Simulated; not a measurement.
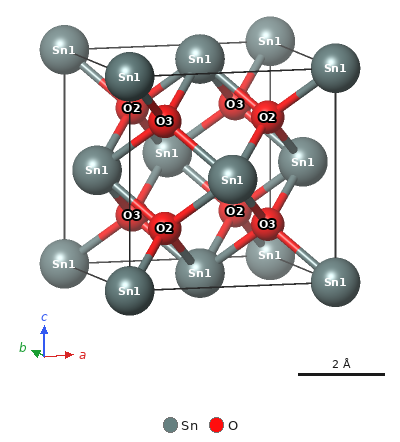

Figure 1. The structure (ball-and-stick view of the cell 4 times as large as that of the calculation, set on its symmetry axes, seen slightly off an axis; atoms are numbered from 1 in the order of the input). Near neighbours in the crystal (not all of them lie inside the picture): Sn has 8 O at 2.19 Å; O has 4 Sn at 2.19 Å.

## SnO₂: one change and its effect

System: SnO₂ (Fm-3m, 3 atoms in the cell).
Method of the first run: DFT, PBEsol, plane waves, PAW, no spin polarisation.

The structure was built on a prototype by a generator. The geometry comes from this level: r2SCAN. Text and figures count atoms from 1; the logs count them from 0 in places.

### Input, the first run
```yaml
crystal:
  lattice:
    - [0.0, 2.5334669704, 2.5334669704]
    - [2.5334669704, 0.0, 2.5334669704]
    - [2.5334669704, 2.5334669704, 0.0]
  atoms:
    - { symbol: Sn, position: [0.0, 0.0, 0.0] }
    - { symbol: O, position: [0.25, 0.25, 0.25] }
    - { symbol: O, position: [0.75, 0.75, 0.75] }
kpoints:
  mp_grid: { grid: [6, 6, 6] }
hamiltonian:
  xc: pbesol
scf:
  occupations: { method: fixed }
  n_extra_bands: 4
output:
  forces: true
  stress: true
  eigenvalues: true
```

Launched with:
```bash
dft run input.yaml --threads 4 --pin off --max-ram 3686MiB --backend cpu --events-out ev --progress --plain --runs-dir out
```

Hardware: 4 threads of Arm Neoverse N1, 98 GiB of memory available, shared host.

### Output, shortened to warnings, some set-up lines, iterations and results (the first run)
```
Basis set: ecut = 420 eV, 609 PW (Γ), exchange–correlation on 48×48×48 points (8 copies of the dense FFT grid, shifted against one another)
Symmetry: 48 space group operations
k-points: 16 of 216
Initial density: superposition of atomic densities (neutral atoms: chi_scale 0, normalization atom), corrected by the library's trained network
[...]
SCF iter   1: F=—  HF=-7070.865948 eV  |F-HF|=—  |Δ(HF+E_count)|=         —  Δρ=1.19e-2  dr2=3.27e-2  ethr=1.77e-3  ⟨swp⟩=4.2  Hψ=1178  notcnv=0  defer=25
SCF iter   2: F=—  HF=-7070.856288 eV  |F-HF|=—  |Δ(HF+E_count)|=   9.66e-3  Δρ=4.39e-3  dr2=4.76e-3  ethr=1.26e-4  ⟨swp⟩=2.1  Hψ=553  notcnv=0  defer=30
SCF iter   3: F=—  HF=-7070.854820 eV  |F-HF|=—  |Δ(HF+E_count)|=   1.47e-3  Δρ=9.65e-4  dr2=1.99e-4  ethr=1.83e-5  ⟨swp⟩=2.6  Hψ=452  notcnv=0  defer=30
SCF iter   4: F=—  HF=-7070.854875 eV  |F-HF|=—  |Δ(HF+E_count)|=   5.51e-5  Δρ=3.12e-4  dr2=1.39e-5  ethr=7.66e-7  ⟨swp⟩=2.0  Hψ=497  notcnv=0  defer=30
SCF iter   5: F=—  HF=-7070.854890 eV  |F-HF|=—  |Δ(HF+E_count)|=   1.46e-5  Δρ=3.29e-5  dr2=2.84e-7  ethr=5.34e-8  ⟨swp⟩=2.1  Hψ=399  notcnv=0  defer=1
SCF iter   6: F=-7070.854890 eV  HF=-7070.854890 eV  |F-HF|=1.35e-9  |Δ(HF+E_count)|=   5.83e-8  Δρ=2.31e-6  dr2=1.41e-9  ethr=3.85e-10  ⟨swp⟩=6.7  Hψ=1305  notcnv=0
SCF 1 converged in 6 iterations: F = -7070.854890 eV  dr2 = 1.41e-9
SCF converged after 6 iterations
Free energy (F): -7070.854890 eV
Harris-Foulkes:  -7070.854890 eV  (|F-HF|=1.35e-9)
Internal energy: -7070.854890 eV  (E = F + TS)
E sigma→0 (E₀):  -7070.854890 eV
Fermi energy:    11.614204 eV
--- Per-component energies (eV) ---
  E_band       = -10.405425
  E_kinetic    = 541.761991
  E_local      = -1180.605805  (includes V_loc(G=0)·N_el)
  E_nonlocal   = 69.423273
  E_hartree    = 642.414216
  E_xc         = -522.726210
  E_vxc        = -282.111934  (∫ρ·V_xc dr)
  E_paw        = -4381.147294  (= ΣΔE_a)
  E_vpaw       = -443.704841  (= ΣTr[D̂ρ^β])
  E_aug_tail   = 0.004909  (compensation charges beyond the density's cutoff)
  E_ewald      = -2240.335386
  E_core_change = 0.355416  (= ΣΔE_core)
  E_smearing   = -0.000000  (= −TS)
  E_closure    = -0.000000  (closes the sum)
  Σ components = -7070.854890   (vs F -7070.854890, Δ=0.00e0)
--- Forces (eV/Å), atoms counted from 1 ---
  atom   1  Sn    -0.00000000     0.00000000     0.00000000
  atom   2  O      0.00000000    -0.00000000     0.00000000
  atom   3  O      0.00000000     0.00000000     0.00000000
  max |Σ_I F_I| component: 4.63e-18 eV/Å
--- Stress (GPa, compression-positive) ---
        2.096601       0.000000      -0.000000
       -0.000000       2.096601      -0.000000
       -0.000000      -0.000000       2.096601
  P = ⅓ Tr σ = 2.0966 GPa (20.966 kbar)
```

The input of the second run differs as follows (lines with − go, lines with + come):
```diff
-  occupations: { method: fixed }
+  occupations: { method: cold, width: 0.2 }
```

Predict how the results change.

The energy of the second run (smearing taken to zero) is 0.31 meV per atom lower, which measures how much it depends on this numerical setting. The number of SCF iterations is the same.

### Output, shortened to warnings, some set-up lines, iterations and results (the second run)
```
Basis set: ecut = 420 eV, 609 PW (Γ), exchange–correlation on 48×48×48 points (8 copies of the dense FFT grid, shifted against one another)
Symmetry: 48 space group operations
k-points: 16 of 216
Initial density: superposition of atomic densities (neutral atoms: chi_scale 0, normalization atom), corrected by the library's trained network
[...]
SCF iter   1: F=—  HF=-7070.862523 eV  |F-HF|=—  |Δ(HF+E_count)|=         —  Δρ=1.21e-2  dr2=3.38e-2  ethr=1.77e-3  ⟨swp⟩=4.9  Hψ=1273  notcnv=0
SCF iter   2: F=—  HF=-7070.851693 eV  |F-HF|=—  |Δ(HF+E_count)|=   1.08e-2  S|Δr|=    0.00e0  Δρ=3.09e-3  dr2=2.26e-3  ethr=1.30e-4  ⟨swp⟩=2.1  Hψ=496  notcnv=0
SCF iter   3: F=—  HF=-7070.851157 eV  |F-HF|=—  |Δ(HF+E_count)|=   5.36e-4  S|Δr|=    0.00e0  Δρ=8.98e-4  dr2=2.14e-4  ethr=8.69e-6  ⟨swp⟩=2.2  Hψ=433  notcnv=0
SCF iter   4: F=—  HF=-7070.851163 eV  |F-HF|=—  |Δ(HF+E_count)|=   6.24e-6  S|Δr|=    0.00e0  Δρ=4.02e-4  dr2=1.74e-5  ethr=8.24e-7  ⟨swp⟩=2.1  Hψ=367  notcnv=0
SCF iter   5: F=—  HF=-7070.851169 eV  |F-HF|=—  |Δ(HF+E_count)|=   5.96e-6  S|Δr|=    0.00e0  Δρ=7.45e-5  dr2=7.50e-7  ethr=6.67e-8  ⟨swp⟩=2.2  Hψ=396  notcnv=0
SCF iter   6: F=-7070.851170 eV  HF=-7070.851170 eV  |F-HF|=1.26e-8  |Δ(HF+E_count)|=   7.06e-7  S|Δr|=    0.00e0  Δρ=7.32e-6  dr2=6.07e-9  ethr=3.85e-10  ⟨swp⟩=6.1  Hψ=1216  …
SCF 1 converged in 6 iterations: F = -7070.851170 eV  dr2 = 6.07e-9
SCF converged after 6 iterations
Stability not checked: this state was not tested for a lower state beside it, because cold or Methfessel-Paxton smearing, or corrected tetrahedra, fill the levels in a way that the test cannot read (fill_not_monotonic; see scf.lower_state_search)
Free energy (F): -7070.851170 eV
Harris-Foulkes:  -7070.851170 eV  (|F-HF|=1.26e-8)
Internal energy: -7070.865103 eV  (E = F + TS)
E sigma→0 (E₀):  -7070.855814 eV
Entropy (-TS):   0.013933 eV (4.644 meV/atom)
Fermi energy:    11.688718 eV
Step filling:    the computed levels leave a gap of 0.2227 eV = 1.1 smearing widths at the electron count; against every level under it full and every level over it empty, smearing changes F+E_penalty+E_count by +3.721 meV and its σ→0 estimate by -0.924 meV
--- Per-component energies (eV) ---
  E_band       = -10.440332
  E_kinetic    = 541.748543
  E_local      = -1180.576033  (includes V_loc(G=0)·N_el)
  E_nonlocal   = 69.415702
  E_hartree    = 642.388124
  E_xc         = -522.732423
  E_vxc        = -282.119396  (∫ρ·V_xc dr)
  E_paw        = -4381.133955  (= ΣΔE_a)
  E_vpaw       = -443.689127  (= ΣTr[D̂ρ^β])
  E_aug_tail   = 0.004909  (compensation charges beyond the density's cutoff)
  E_ewald      = -2240.335386
  E_core_change = 0.355416  (= ΣΔE_core)
  E_smearing   = 0.013933  (= −TS)
  E_closure    = -0.000000  (closes the sum)
  Σ components = -7070.851170   (vs F -7070.851170, Δ=0.00e0)
--- Forces (eV/Å), atoms counted from 1 ---
  atom   1  Sn    -0.00000000     0.00000000    -0.00000000
  atom   2  O     -0.00000000     0.00000000     0.00000000
  atom   3  O     -0.00000000     0.00000000    -0.00000000
  max |Σ_I F_I| component: 1.85e-17 eV/Å
--- Stress (GPa, compression-positive) ---
        2.018475      -0.000000       0.000000
       -0.000000       2.018475       0.000000
        0.000000       0.000000       2.018475
  P = ⅓ Tr σ = 2.0185 GPa (20.185 kbar)
```

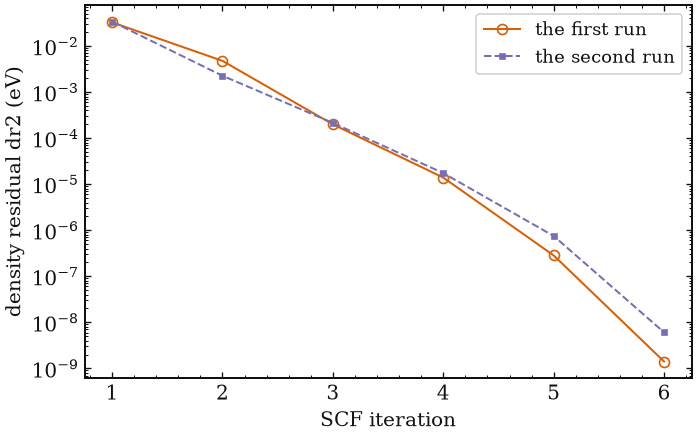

Figure 2. Convergence of the two runs: density residual dr2 against the SCF iteration. The first run takes 6 iterations in all, and the second run takes 6.

### The two runs side by side

| quantity | the first run | the second run |
| --- | --- | --- |
| outcome | converged | converged |
| free energy per atom (eV) | −2356.9516 | −2356.9504 |
| energy per atom, smearing taken to zero (eV) | −2356.9516 | −2356.9519 |
| pressure (GPa) | 2.10 | 2.02 |
| largest force (eV/Å) | 0.000 | 0.000 |
| SCF iterations | 6 | 6 |
| irreducible k-points | 16 | 16 |
| plane waves at Γ | 609 | 609 |
| wall time (shared host) | 0.68 s | 0.67 s |
